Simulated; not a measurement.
**ZnCd₂Te₃: density, localisation and related maps**

```cif
data_structure
_symmetry_space_group_name_H-M 'P 1'
_symmetry_Int_Tables_number 1
_cell_length_a 4.5643
_cell_length_b 13.7250
_cell_length_c 6.4814
_cell_angle_alpha 90.000
_cell_angle_beta 90.000
_cell_angle_gamma 90.000
_cell_volume 406.02
loop_
_atom_site_label
_atom_site_type_symbol
_atom_site_fract_x
_atom_site_fract_y
_atom_site_fract_z
_atom_site_occupancy
Zn1 Zn 0.00000 0.00000 0.00034 1
Zn2 Zn 0.50000 0.50000 0.50034 1
Cd1 Cd 0.00000 0.33614 0.00087 1
Cd2 Cd 0.50000 0.83614 0.50087 1
Cd3 Cd 0.00000 0.66386 0.00087 1
Cd4 Cd 0.50000 0.16386 0.50087 1
Te1 Te 0.00000 0.50000 0.27373 1
Te2 Te 0.50000 0.00000 0.77373 1
Te3 Te 0.00000 0.15974 0.23709 1
Te4 Te 0.50000 0.65974 0.73709 1
Te5 Te 0.00000 0.84026 0.23709 1
Te6 Te 0.50000 0.34026 0.73709 1
```

Space group Imm2; a generated structure, not necessarily the stable one.

All numbers below come from an electronic-structure code, DFT PBE, scalar-relativistic, plane waves, PAW.

In a PAW calculation such maps are meaningful between the atoms, not at the nuclei.

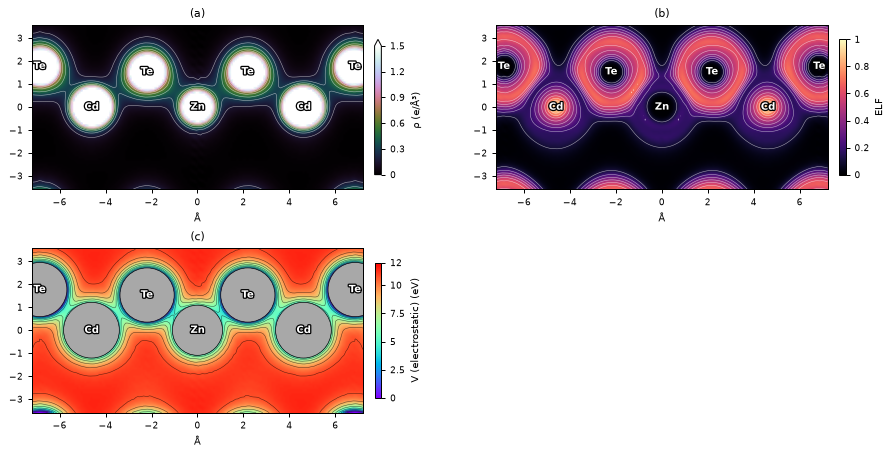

Figure 1. (a) valence charge density (pseudo); (b) ELF; (c) electrostatic potential energy of an electron on the (100) plane of the conventional cell. Grey discs cover the atomic cores in the potential map.

What do the fields say about this system?

- Atoms in the plane: Zn, Cd and Te.
- Zn–Te (2.68 Å): the density is about 0.39 e/Å³ at the midpoint, with its minimum of 0.35 e/Å³ about 1.2 Å from Zn; the ELF peaks at about 0.70 in the valence shell of Te, 1.2 Å from its nucleus, and is about 0.65 at the midpoint.
- Cd–Te (2.86 Å): ρ at the midpoint is about 0.33 e/Å³; the ELF is about 0.50 at the midpoint and 0.15 at its lowest between the atoms.
- The density dies away to nearly zero in the voids.
- The features right at Cd lie inside the PAW spheres, where the map follows smoothed inner orbitals and isn't to be read closely.
- Outside the cores the potential energy rises away from the atoms and is highest about 2.6 Å from the nearest atoms; its zero is arbitrary.

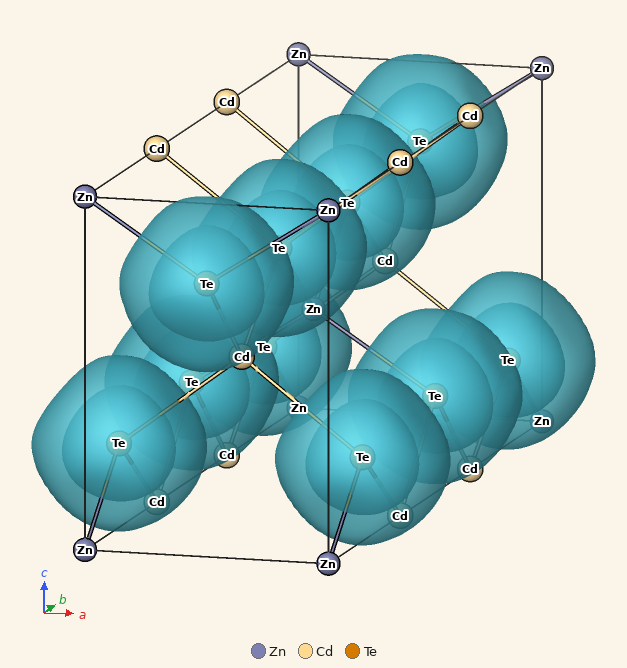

Figure 2. Isosurface of the electron localisation function at 0.55 (cyan), seen slightly off an axis. Only the valence region is drawn (cores and ρ < 0.01 e/Å³ removed). Sticks mark near contacts.

Describe the localisation domains.

The ELF exceeds this value in six regions wrapped around Te (the valence shell of each), counted in one cell of 12 atoms. Any copies at cell faces, edges or corners count once. Profiles from the grid: Cd–Te (2.85 Å): the ELF is about 0.50 at the midpoint and 0.15 at its lowest between the atoms.

Metal or insulator at this level of theory?

It is gapped, with a Kohn–Sham gap of 0.67 eV on the k-point mesh (the band edges may lie off the mesh, which would make the gap smaller).

The PBE cell relaxation behind this (6 atoms in its input) took 8.9 min of wall time on one thread of Arm Neoverse V2, with a peak memory of 1 GiB. The command was `dft run input.yaml --threads 1 --pin off --max-ram 2560MiB --backend cpu --events-out ev --progress --plain --runs-dir out`. The host was shared, and the program was a development build.
